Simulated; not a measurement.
# Calculations on ZrGeS

### Relaxation

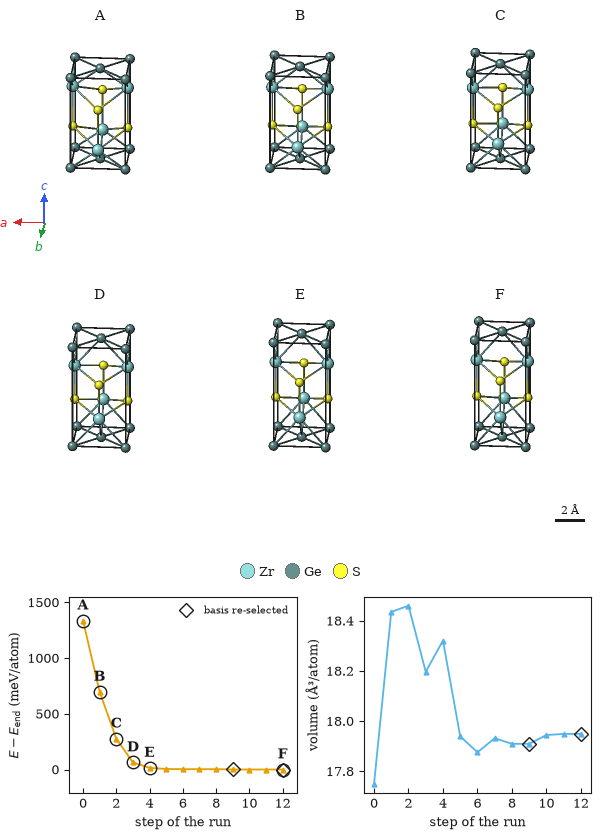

Frames of a relaxation of crystalline ZrGeS (built on the PbFCl type), marked on the history of the run. Style: ball-and-stick. Shown: the cell of the calculation, from a free direction.

These are results of DFT PBE, scalar-relativistic, plane waves, PAW, not measurements.

Input file:
```yaml
crystal:
  lattice:
    - [3.9235566496, 0.0, 0.0]
    - [0.0, 3.9235566496, 0.0]
    - [0.0, 0.0, 6.9172971979]
  atoms:
    - { symbol: Zr, position: [0.5, 0.0, 0.2058] }
    - { symbol: Zr, position: [0.0, 0.5, 0.7942] }
    - { symbol: Ge, position: [0.0, 0.0, 0.0] }
    - { symbol: Ge, position: [0.5, 0.5, 0.0] }
    - { symbol: S, position: [0.5, 0.0, 0.6497] }
    - { symbol: S, position: [0.0, 0.5, 0.3503] }
basis:
  ecutwfc: 420
  ecutrho_ratio: 4
kpoints:
  mp_grid: { grid: [8, 8, 4] }
hamiltonian:
  xc: pbe
scf:
  occupations: { method: gaussian, width: 0.05 }
output:
  forces: true
  stress: true
  eigenvalues: true
relax:
  f_tol: 0.01
  max_steps: 60
  cell: { stress_tol: 0.04 }
```

Run as
```bash
dft run input.yaml --threads 4 --pin off --max-ram 7168MiB --backend cpu --events-out ev --progress --plain --runs-dir out
```

Q: What happens along the run?

A: The largest moves relative to the cell, 0.57 Å, are those of Zr1 and Zr2. Zr2 goes along −c. By element the largest moves are Zr 0.57 Å, S 0.23 Å. Ge stays in place. The drawn cell changes as follows: a = b 3.924 → 3.649 Å (−7.0 %), c 6.917 → 8.089 Å (+16.9 %); the volume changes by +1.1 %. Near-neighbour distances that change, for instance: Zr1–Ge3 2.424 → 2.882 Å, Zr1–S5 3.071 → 2.793 Å, Zr1–S6 2.949 → 2.711 Å, Ge3–Ge4 2.774 → 2.580 Å. Bond angles that change, for instance: Zr1–S6–Zr1 140.4° → 144.2°. The space group stays P4/nmm (No. 129). The energy falls by 1336 meV per atom in 10 accepted moves (12 points after the start). The largest force component goes from 9.5 to 0.00025 eV/Å. Pressure: 25.61 GPa at the start and 0.00 GPa at the end. The SCF was repeated twice at an unchanged geometry on a basis and grid sized afresh for the cell, which shifted the energy by 2.7 meV per atom at most. The run took 51 s on 4 threads of Arm Neoverse V1 (shared host), peak memory 0.56 GiB. Energy changes below include the shifts from bases selected anew. From step 0 to 1: Zr atoms move most (0.20 Å), volume +3.9 %, energy −639 meV per atom. From step 1 to 2: Zr atoms move most (0.20 Å), volume +0.1 %, energy −421 meV per atom. From step 2 to 3: Zr atoms move most (0.16 Å), volume −1.4 %, energy −213 meV per atom. From step 3 to 4: S atoms move most (0.02 Å), volume +0.7 %, energy −48.5 meV per atom. From step 4 to 12: Zr atoms move most (0.04 Å), volume −2.0 %, energy −14.7 meV per atom.

```json
{"step": "0", "E − E(0), meV/atom": "0.00", "largest force component, eV/Å": "9.5328", "pressure, GPa": "25.61", "volume, Å³/atom": "17.748", "note": ""}
{"step": "1", "E − E(0), meV/atom": "-639.24", "largest force component, eV/Å": "6.4733", "pressure, GPa": "9.44", "volume, Å³/atom": "18.435", "note": ""}
{"step": "2", "E − E(0), meV/atom": "-1060.35", "largest force component, eV/Å": "2.9968", "pressure, GPa": "1.66", "volume, Å³/atom": "18.460", "note": ""}
{"step": "3", "E − E(0), meV/atom": "-1273.16", "largest force component, eV/Å": "0.2839", "pressure, GPa": "-0.47", "volume, Å³/atom": "18.197", "note": ""}
{"step": "4", "E − E(0), meV/atom": "-1321.69", "largest force component, eV/Å": "0.3402", "pressure, GPa": "-2.46", "volume, Å³/atom": "18.321", "note": ""}
{"step": "5", "E − E(0), meV/atom": "-1331.70", "largest force component, eV/Å": "0.1306", "pressure, GPa": "-0.16", "volume, Å³/atom": "17.939", "note": ""}
{"step": "6", "E − E(0), meV/atom": "-1333.41", "largest force component, eV/Å": "0.0610", "pressure, GPa": "0.22", "volume, Å³/atom": "17.876", "note": ""}
{"step": "7", "E − E(0), meV/atom": "-1333.51", "largest force component, eV/Å": "0.0250", "pressure, GPa": "-0.14", "volume, Å³/atom": "17.932", "note": ""}
{"step": "8", "E − E(0), meV/atom": "-1333.54", "largest force component, eV/Å": "0.0035", "pressure, GPa": "0.01", "volume, Å³/atom": "17.910", "note": ""}
{"step": "9", "E − E(0), meV/atom": "-1336.28", "largest force component, eV/Å": "0.0028", "pressure, GPa": "0.25", "volume, Å³/atom": "17.910", "note": "same geometry, new basis"}
{"step": "10", "E − E(0), meV/atom": "-1336.41", "largest force component, eV/Å": "0.0037", "pressure, GPa": "0.03", "volume, Å³/atom": "17.945", "note": ""}
{"step": "11", "E − E(0), meV/atom": "-1336.41", "largest force component, eV/Å": "0.0003", "pressure, GPa": "0.00", "volume, Å³/atom": "17.949", "note": ""}
{"step": "12", "E − E(0), meV/atom": "-1336.42", "largest force component, eV/Å": "0.0003", "pressure, GPa": "0.00", "volume, Å³/atom": "17.949", "note": "same geometry, new basis"}
```

### A change

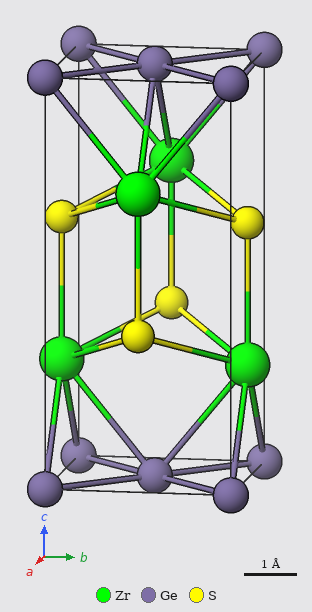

Reference structure: crystalline ZrGeS (built on the PbFCl type). A ball-and-stick model of the cell of the calculation, seen slightly off an axis.

The calculation used DFT PBE, scalar-relativistic, plane waves, PAW. Settings: plane-wave cutoff 420 eV; k-point mesh 8 × 8 × 4; occupations gaussian; smearing width 0.05 eV; no spin polarisation.

The variant: The cell is strained by +1.5 % along [1 1 1], +0.4 % roughly along [3 −1 0], −1.3 % roughly along [1 3 −1] (volume +0.6 %) and atoms are displaced by up to 0.18 Å (root mean square over those that move 0.14 Å) relative to the cell: Ge4 0.15 Å roughly along [−3 −1 0], S5 0.18 Å along [0 1 2], Zr1 0.13 Å roughly along [1 3 0]. No relaxation follows.

The input:
```yaml
crystal:
  lattice:
    - [3.6648420272, -0.007118605, 0.0191267292]
    - [-0.007118605, 3.6192699905, 0.03211464]
    - [0.0424002728, 0.0711919683, 8.1715140171]
  atoms:
    - { symbol: Zr, position: [0.50867702, 0.0340969131, 0.2776323986] }
    - { symbol: Zr, position: [0.0138320358, 0.5019779941, 0.7218975544] }
    - { symbol: Ge, position: [-0.0134792844, 0.0014124702, -0.0074123567] }
    - { symbol: Ge, position: [0.4624067737, 0.4862944227, -0.005569584] }
    - { symbol: S, position: [0.4980663505, 0.0107030058, 0.6431042292] }
    - { symbol: S, position: [0.0304971044, 0.4655151942, 0.3703477585] }
basis:
  ecutwfc: 420
  ecutrho_ratio: 4
kpoints:
  mp_grid: { grid: [8, 8, 4] }
hamiltonian:
  xc: pbe
scf:
  occupations: { method: gaussian, width: 0.05 }
output:
  forces: true
  stress: true
  eigenvalues: true
```

Launched with:
```bash
dft run input.yaml --threads 4 --pin off --max-ram 7168MiB --backend cpu --events-out ev --progress --plain --runs-dir out
```

Q: What is the effect?

A: Energy change: +89.7 meV per atom. Pressure: 0.0 GPa before, 1.8 GPa after. The principal stresses (compression positive) are 4.1 GPa roughly along b, 2.5 GPa roughly along a, −1.1 GPa along [1 1 2]. The largest forces, 1.9 eV/Å, act on Zr1 and S6; on S6 it points roughly along [−2 3 1]. The forces mostly point back along the displacements (cosine −0.88). Near-neighbour distances before and after: S–Zr 2.711 → 2.474 to 2.911 Å, Ge–Zr 2.882 → 2.782 to 3.079 Å, S–Zr 2.793 → 2.878 to 2.986 Å, Ge–Ge 2.580 → 2.470 to 2.671 Å. The space group (tolerance 0.01 Å) goes from P4/nmm (No. 129) to P1 (No. 1).

Drawn alike, the variant:

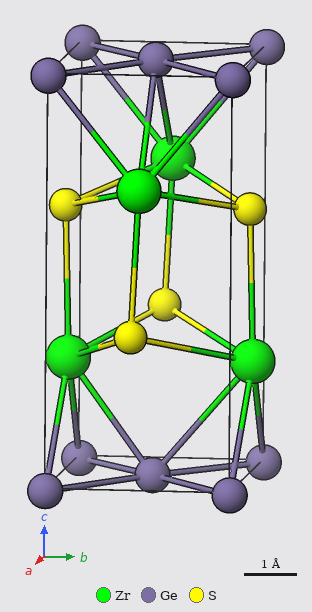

### Distortion

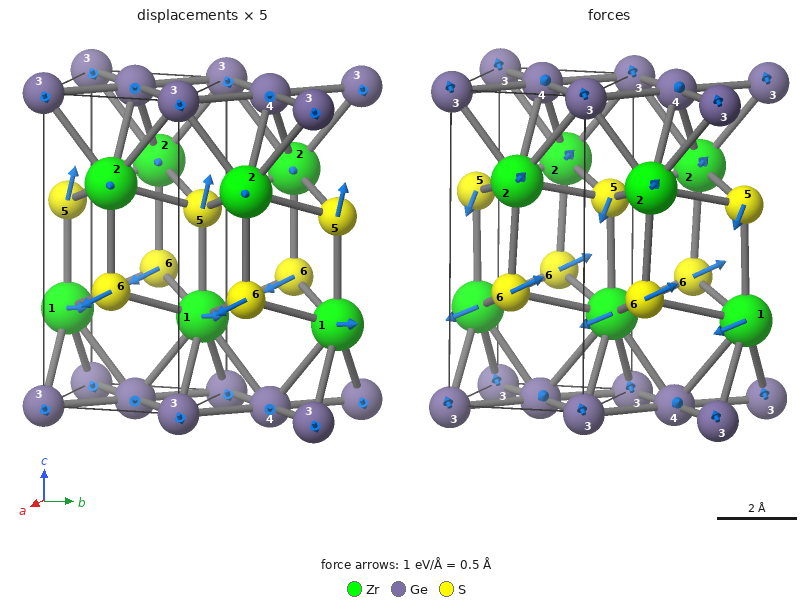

Left: crystalline ZrGeS (built on the PbFCl type), with blue arrows for the displacements applied to it (without the part that the change of the cell carries along). Right: the displaced structure with the computed forces. Besides, the cell is strained by +1.5 % along [1 1 1], +0.4 % roughly along [3 −1 0], −1.3 % roughly along [1 3 −1] (volume +0.6 %). Style: ball-and-stick. Shown: the cell of the calculation, repeated 1 × 2 × 1 with one cell outlined, slightly off an axis.

Method: DFT PBE, scalar-relativistic, plane waves, PAW. Set-up: plane-wave cutoff 420 eV; k-point mesh 8 × 8 × 4; occupations gaussian; smearing width 0.05 eV; no spin polarisation.

How do the forces relate to the distortion?

Atoms are displaced by up to 0.18 Å (root mean square over those that move 0.14 Å) relative to the cell: Ge4 0.15 Å roughly along [−3 −1 0], S5 0.18 Å along [0 1 2], Zr1 0.13 Å roughly along [1 3 0]. No relaxation follows. Some distances before and after: S–Zr 2.711 → 2.474 to 2.911 Å, Ge–Zr 2.882 → 2.782 to 3.079 Å, S–Zr 2.793 → 2.878 to 2.986 Å, Ge–Ge 2.580 → 2.470 to 2.671 Å. The space group (tolerance 0.01 Å) goes from P4/nmm (No. 129) to P1 (No. 1). It costs 89.7 meV per atom. Pressure: 0.0 GPa before, 1.8 GPa after. The principal stresses (compression positive) are 4.1 GPa roughly along b, 2.5 GPa roughly along a, −1.1 GPa along [1 1 2]. The largest forces, 1.9 eV/Å, act on Zr1 and S6; on S6 it points roughly along [−2 3 1]. The forces mostly point back along the displacements (cosine −0.88).
